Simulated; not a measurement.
K (Pm-3n, No. 223): the input geometry of an electronic-structure calculation (not necessarily at equilibrium); the starting structure was generated, so it need not be a known form of this composition.

```yaml
crystal:
  lattice:
    - [8.67468, 0.00000, 0.00000]
    - [0.00000, 8.67468, 0.00000]
    - [0.00000, 0.00000, 8.67468]
  atoms:
    - { symbol: K, position: [0.00000, 0.00000, 0.00000] }
    - { symbol: K, position: [0.50000, 0.50000, 0.50000] }
    - { symbol: K, position: [0.25000, 0.00000, 0.50000] }
    - { symbol: K, position: [0.75000, 0.00000, 0.50000] }
    - { symbol: K, position: [0.50000, 0.25000, 0.00000] }
    - { symbol: K, position: [0.50000, 0.75000, 0.00000] }
    - { symbol: K, position: [0.00000, 0.50000, 0.25000] }
    - { symbol: K, position: [0.00000, 0.50000, 0.75000] }
```

What will a Z-contrast image along [210] show? The image is simulated as a sum over atoms of Z^1.8, blurred by a 0.63 Å probe (no channelling). The display is stretched by a gamma of 0.8; percentages refer to the linear signal.

Answer. The columns repeat on a rectangular net of 3.88 × 8.67 Å (plane group p2mm). The brightest columns hold 3 K per repeat; in falling brightness follow 1 K (about 35 %). Brightness is counted from the darkest point of the image. The shortest distance between visible columns is 0.97 Å in projection (between K columns). Along the beam the structure repeats every 19.40 Å (by the cell; the image doesn't show it).

```json
{"column": "K", "atoms along the beam per repeat": "3 K", "peak brightness": "100 %"}
{"column": "K", "atoms along the beam per repeat": "1 K", "peak brightness": "35 %"}
```

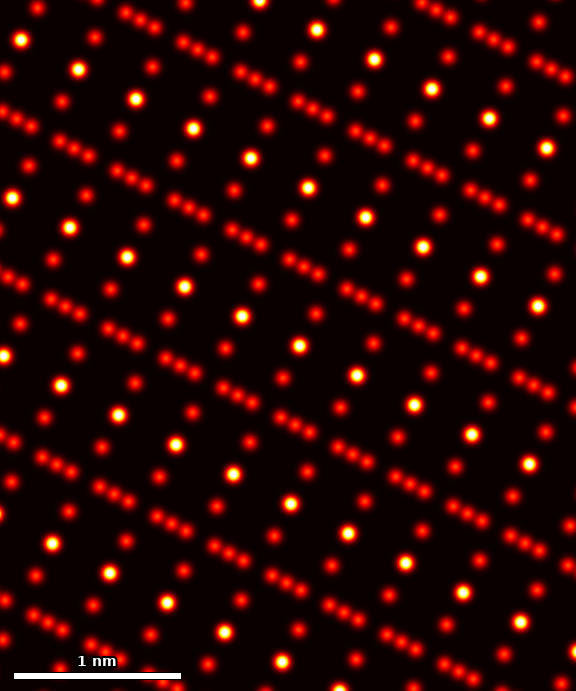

The simulated image.

The run behind this (8 atoms in its input) took 3 s of wall time on 4 threads of Arm Neoverse V2, with a peak memory of 0.99 GiB. Command: `dft run input.yaml --threads 4 --pin off --max-ram 8192MiB --backend cpu --events-out ev --progress --plain --runs-dir out`. The host was shared, so the time is rough. The program was a development build.
